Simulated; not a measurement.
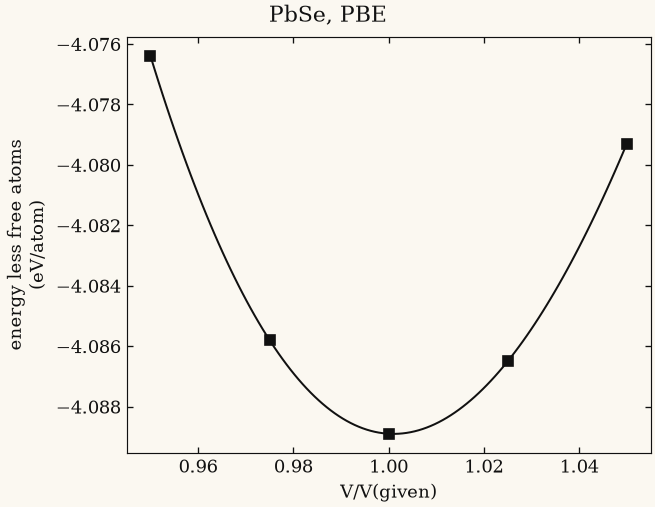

The figure shows the energy less free atoms against V/V(given) for PbSe, space group Fm-3m (No. 225) (cell built by us, not taken from a database).

Starting cell:
```yaml
crystal:
  lattice:
    - [0.00000, 3.10796, 3.10796]
    - [3.10796, 0.00000, 3.10796]
    - [3.10796, 3.10796, 0.00000]
  atoms:
    - { symbol: Pb, position: [0.00000, 0.00000, 0.00000] }
    - { symbol: Se, position: [0.50000, 0.50000, 0.50000] }
```

Computed with an electronic-structure code: periodic Kohn-Sham DFT of a crystal at fixed atoms, scaled to the stated factor times the given cell; pressure positive in compression, energy less spherical unpolarised free atoms. Level: PBE, no spin-orbit coupling.

```csv
setting,value
method,all-electron LAPW
relativity,scalar
k mesh,10×10×10
occupations,Fermi–Dirac
smearing width,0.03 eV
basis error target,0.5 (meV/atom)
nucleus,Gaussian
```

V(given) is 30.02 Å³/atom.

From this curve and the settings, what does the calculation give for the pressure at the same points?

The pressure falls from 2.745 GPa at V/V(given) 0.950 to −2.004 GPa at 1.050, and changes sign near 1.001.

```json
{"V/V(given)": "0.950", "pressure (GPa)": "2.745"}
{"V/V(given)": "0.975", "pressure (GPa)": "1.306"}
{"V/V(given)": "1.000", "pressure (GPa)": "0.049"}
{"V/V(given)": "1.025", "pressure (GPa)": "-1.047"}
{"V/V(given)": "1.050", "pressure (GPa)": "-2.004"}
```

Caveats: no spin-orbit coupling on heavy atoms; small gap, it may come from the mesh.

Run times: 5 timed runs behind this (inputs of 2 atoms) took 13 to 20 s of wall time each (median 14 s), on one thread (processor not recorded). The program was a development build.
